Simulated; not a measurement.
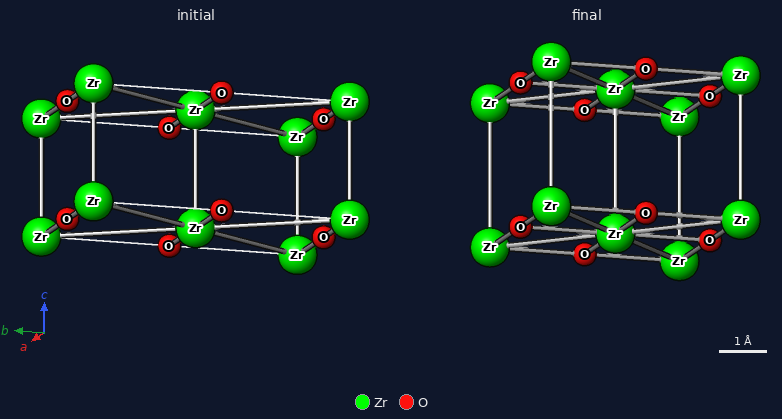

The structure of a crystal of ZrO (a generated structure, set up in Cmmm) before (left) and after (right) a relaxation, at one scale.

The picture is a ball-and-stick view of the conventional cell (2 times the calculation's cell), seen from a free direction. Lengths and directions refer to the drawn axes.

The run lets cell and atoms move.

All numbers below come from Kohn-Sham DFT of a periodic cell, PBEsol0, built-in PAW.

Input
```yaml
crystal:
  lattice:
    - [1.82663986, -2.91884927, 0.0]
    - [1.82663986, 2.91884927, 0.0]
    - [0.0, 0.0, 2.61993837]
  atoms:
    - { symbol: Zr, position: [0.0, 0.0, 0.0] }
    - { symbol: O, position: [0.5, 0.5, 0.0] }
hamiltonian:
  xc: { exchange: pbesol, correlation: pbesol, exx: { coeff: 0.25 } }
  pseudopotentials: { kind: paw }
kpoints:
  mp_grid: { grid: [5, 5, 5] }
scf:
  occupations: { method: fermi_dirac, width: 0.05 }
output:
  forces: true
  stress: true
  eigenvalues: true
relax:
  f_tol: 0.01
  max_steps: 40
  cell: { stress_tol: 0.05 }
```

Q: Summarise the run.

A: Over 15 accepted moves (18 points after the start) the energy falls by 1629 meV per atom. All forces vanish by symmetry, so only the cell relaxes. The pressure goes from 54.57 to 0.01 GPa. At 3 points the geometry stayed and the basis and grid were re-selected for the new cell (energy shift of 65.4 meV per atom at most each time). The atoms keep their places relative to the cell (all moves are under 0.005 Å). The volume changes by +6.1 %, with a 3.653 → 4.286 Å (+17.3 %), b 5.838 → 4.318 Å (−26.0 %), c 2.620 → 3.203 Å (+22.3 %). Near-neighbour distances that change, for instance: O–Zr 2.919 → 2.159 Å, Zr–Zr 2.620 → 3.203 Å, Zr–Zr 3.443 → 3.042 Å, O–Zr 1.827 → 2.143 Å. New near contacts form, among them: O–Zr (2.92 → 2.16 Å). The space group stays Cmmm (No. 65). The run took 2.3 min on 1 × NVIDIA H100 80GB HBM3 with 2 threads of AMD EPYC 7R13 Processor (Zen 3), on a shared host, peak memory 2 GiB.

Limits of the set-up: the k-point mesh may be coarse for a cell with partly filled bands.
